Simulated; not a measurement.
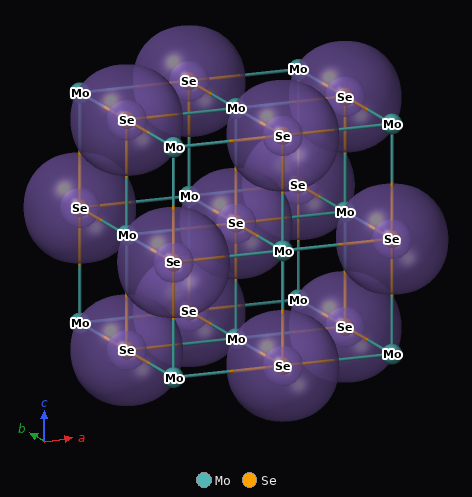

Figure 1: MoSe. Isosurface of the electron localisation function at 0.55 (purple), seen slightly off an axis. Only the valence region is drawn (cores and ρ < 0.01 e/Å³ removed). Sticks mark near contacts.

Space group Fm-3m; started from the rock salt prototype, which need not be the ambient phase; Hubbard U of 4.38 eV on Mo d only; spin-polarised.

Method: DFT r2SCAN+U, scalar-relativistic, plane waves, PAW.

Core electrons are frozen (PAW), and the valence fields are smoothed inside the atomic spheres.

The calculation's input:

```
crystal:
  lattice:
    - [0.0, 2.856468916, 2.856468916]
    - [2.856468916, 0.0, 2.856468916]
    - [2.856468916, 2.856468916, 0.0]
  atoms:
    - { symbol: Mo, position: [0.0, 0.0, 0.0], spin: 2.0 }
    - { symbol: Se, position: [0.5, 0.5, 0.5] }
basis:
  ecutwfc: 500
kpoints:
  mp_grid: { grid: [12, 12, 12] }
hamiltonian:
  xc: r2scan
  hubbard: { sites: [{ species: Mo, l: d, u_eff: 4.38 }] }
scf:
  occupations: { method: gaussian, width: 0.1 }
output:
  forces: true
  stress: true
  eigenvalues: true
  populations: true
  write_density: true
  write_potential: true
  elf: true
  volumetric_format: npy
magnetization:
  spin_polarized: true
relax:
  adjacent_minimum: "off"
  f_tol: 0.01
  max_steps: 60
  cell: { stress_tol: 0.05 }
```

Command:

```sh
dft run input.yaml --threads 1 --pin off --max-ram 2560MiB --backend cpu --events-out ev --progress --plain --runs-dir out
```

Below, planes, directions and counts refer to the conventional cell (a = 5.71 Å, b = 5.71 Å, c = 5.71 Å, α = 90.00°, β = 90.00°, γ = 90.00°).

Identify the bonds, lone pairs and shells in this picture.

The surface consists of four regions wrapped around Se (the valence shell of each), counted in one cell of 8 atoms. Any copies at cell faces, edges or corners count once. Along the contacts the grid gives the following. Mo–Se (2.86 Å): the ELF is about 0.40 at the midpoint and 0.15 at its lowest between the atoms.

Metal or insulator at this level of theory?

It has no gap at the Fermi level in this calculation; for some compounds with open d or f shells that is a failure of the functional, or of the magnetic order tried, and not a property.

Timing: the r2SCAN+U cell relaxation behind this (2 atoms in its input) took 23 s (wall time) on one thread of virtual AMD Turin (Zen 5), with a peak memory of 0.69 GiB. The host was shared with other jobs. The program was a development build.
